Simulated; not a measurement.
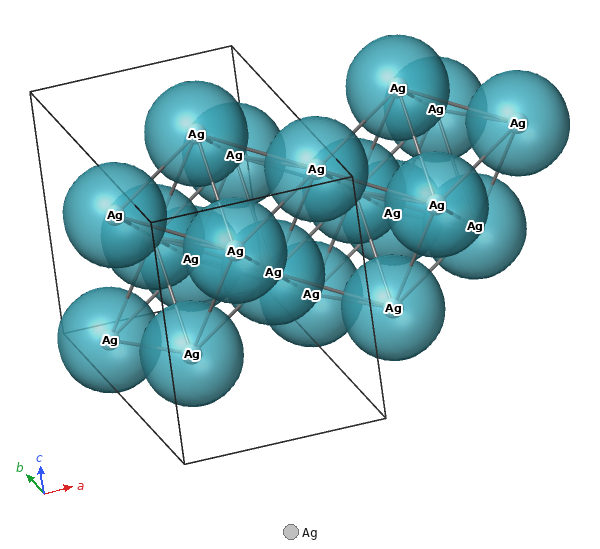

*Ag. Isosurface of the valence charge density (pseudo) at 0.3 e/Å³ (cyan), seen at an oblique angle. Sticks mark near contacts.*

Space group P-1; a generated structure, not necessarily the stable one; computed without spin polarisation.

The calculation used DFT PBE, scalar-relativistic, plane waves, PAW.

In a PAW calculation such maps are meaningful between the atoms, not at the nuclei.

Q: How is the density connected at this value?

A: At this value the density breaks into separate islands; it holds about 90 % of the electrons treated as valence (semicore included). It bridges none of the near contacts. It is pinched off along the sampled Ag–Ag (2.91 Å) and Ag–Ag (2.95 Å) contacts. On the grid the lowest density along these lines, outside the cores, is 0.21 e/Å³ (Ag–Ag, 2.91 Å) and 0.19 e/Å³ (Ag–Ag, 2.95 Å).

Run time: the PBE single point behind this (9 atoms in its input) took 2.4 min on 2 threads of AMD EPYC (Zen 3), with a peak memory of 1.3 GiB. The host was shared with other jobs. The program was a development build.
